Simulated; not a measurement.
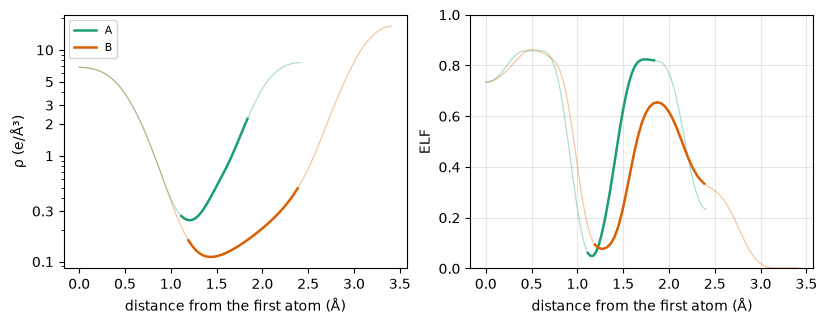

Figure. Ca$_{3}$SnO. Valence pseudo-density and ELF along straight lines between neighbouring atoms. Thin, pale parts lie inside the atomic spheres.

Space group Pm-3m; started from the antiperovskite prototype, which need not be the ambient phase.

Level of theory: DFT, r2SCAN, plane waves, PAW.

The density is the valence pseudo-density of a PAW calculation; it isn't the true density close to the nuclei.

Question: Which curve belongs to which contact (Ca–O and Ca–Sn)? The first atom named is at distance zero.

Answer: Curve A: Ca–O (2.41 Å): ρ is about 0.25 e/Å³ halfway; the ELF peaks at about 0.80 in the valence shell of O, 0.7 Å from its nucleus, and is about 0.05 at the midpoint; an ionic contact with no shared pair. Curve B: Ca–Sn (3.41 Å): ρ at the midpoint is about 0.13 e/Å³, with its minimum of 0.11 e/Å³ about 1.4 Å from Ca; the ELF peaks at about 0.65 in the valence shell of Sn, 1.5 Å from its nucleus, and drops to about 0.10 between the two atoms.

Cost: the r2SCAN relaxation behind this (5 atoms in its input) took 8.3 s on 4 threads of Arm Neoverse V2, with a peak memory of 0.65 GiB. The host was shared, so the time is rough. The program was a development build.
